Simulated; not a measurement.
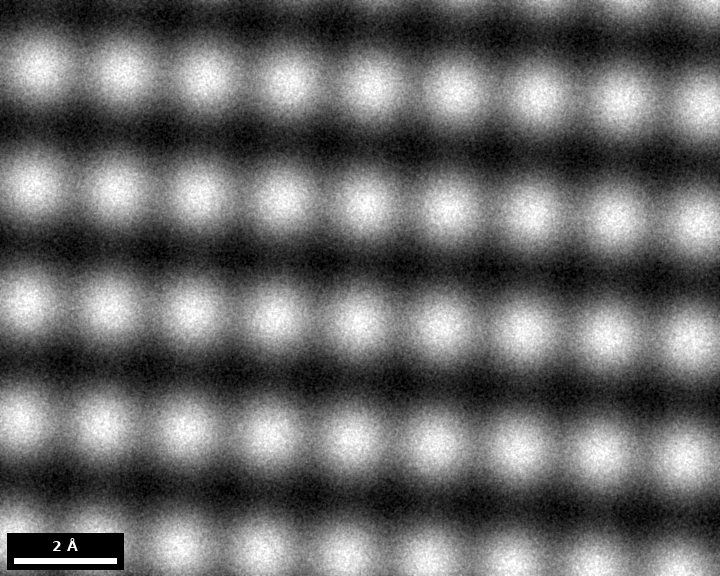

An image along [110] of one of the structures below (computed or model cells, partly hypothetical, each in its standard cell). The image is simulated as a sum over atoms of Z^1.7, blurred by a 1.14 Å probe (no channelling). The probe carries 15 % of its weight in a tail 2.5 times as wide. The display is stretched by a gamma of 0.8; percentages refer to the linear signal. Shot noise was added.

A. C
Space group Fd-3m:1 (No. 227). a = 3.572 Å, b = 3.572 Å, c = 3.572 Å, α = 90.00°, β = 90.00°, γ = 90.00°
```csv
atom,site,symmetry,x,y,z
C,8a,-43m,0.2500,0.7500,0.7500
```

B. Al
Space group Im-3m (No. 229). a = 3.236 Å, b = 3.236 Å, c = 3.236 Å, α = 90.00°, β = 90.00°, γ = 90.00°
| atom | site | symmetry | x | y | z |
| --- | --- | --- | --- | --- | --- |
| Al | 2a | m-3m | 0.0000 | 0.0000 | 0.0000 |

C. Al
Space group P6_3/mmc (No. 194). a = 2.844 Å, b = 2.844 Å, c = 4.576 Å, α = 90.00°, β = 90.00°, γ = 120.00°
| atom | site | symmetry | x | y | z |
| --- | --- | --- | --- | --- | --- |
| Al | 2d | -6m2 | 0.3333 | 0.6667 | 0.7500 |

D. Al
Space group Fm-3m (No. 225). a = 3.985 Å, b = 3.985 Å, c = 3.985 Å, α = 90.00°, β = 90.00°, γ = 90.00°
| atom | site | symmetry | x | y | z |
| --- | --- | --- | --- | --- | --- |
| Al | 4a | m-3m | 0.0000 | 0.0000 | 0.0000 |

**Which of them gives this image?**

B, Al. Along [110] the projected cells are A 2.19 × 2.19 Å, 109°; B 1.62 × 2.29 Å, 90°; C 2.46 × 4.58 Å, 90°; D 2.44 × 2.44 Å, 109°. The image repeats as B does.

Structure B: the input geometry of a calculation; the starting structure was generated, so it need not be a known form of this composition.

Cost: 4 timed runs behind this took 1.8 to 8.8 s of wall time each, on 2 to 4 threads (processor not recorded). The program was a development build.
